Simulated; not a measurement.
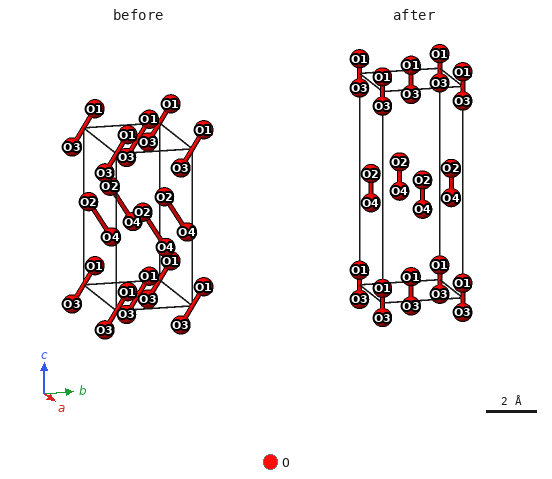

The structure of crystalline O (built on the iodine_64 type) (coarse preliminary run) before (left) and after (right) a relaxation, at one scale.

The picture is a ball-and-stick view of the conventional cell (2 times the calculation's cell), seen slightly off an axis. Lengths and directions refer to the drawn axes.

Case: iodine type (Cmce, No. 64).

The calculation used an electronic-structure code, DFT PBE, scalar-relativistic, plane waves, PAW.

Input file:
```yaml
crystal:
  lattice:
    - [2.4209695304, -1.6000756579, 0.0]
    - [2.4209695304, 1.6000756579, 0.0]
    - [0.0, 0.0, 6.5271073763]
  atoms:
    - { symbol: O, position: [0.85, 0.15, 0.117] }
    - { symbol: O, position: [0.65, 0.35, 0.617] }
    - { symbol: O, position: [0.15, 0.85, 0.883] }
    - { symbol: O, position: [0.35, 0.65, 0.383] }
basis:
  ecutwfc: 420
kpoints:
  mp_grid: { grid: [6, 6, 4] }
hamiltonian:
  xc: pbe
scf:
  occupations: { method: gaussian, width: 0.1 }
  lower_state_search: "off"
output:
  forces: true
  stress: true
  eigenvalues: true
relax:
  adjacent_minimum: "off"
  f_tol: 0.04
  max_steps: 70
  cell: { stress_tol: 0.4 }
```

Describe what moved and what it gained.

Over 24 accepted moves (32 points after the start) the energy falls by 8.719 eV per cell of the calculation. The largest force component goes from 4.1 to 0.0042 eV/Å. Pressure: −24.41 GPa at the start and −0.01 GPa at the end. The line search rejected the trial steps at points 3, 25, 30 of the run, counted from 0. At 5 points the geometry stayed and the basis and grid were re-selected for the new cell (energy shift of 50.0 meV per cell of the calculation at most each time). The largest moves relative to the cell, 0.66 Å, are those of O1, O2, O3 and O4. O4 goes along [0 −3 1]. The drawn cell changes as follows: a 4.842 → 3.388 Å (−30.0 %), b 3.200 → 3.380 Å (+5.6 %), c 6.527 → 8.792 Å (+34.7 %); the volume changes by −0.5 %. Near-neighbour distances that change, for instance: O1–O3 1.804 → 1.213 Å. The space group (tolerance 0.01 Å) goes from Cmce (No. 64) to Fmmm (No. 69).

Cost: the PBE cell relaxation behind this (4 atoms in its input) needed 35 s of wall time on one thread (processor not recorded). The program was a development build.
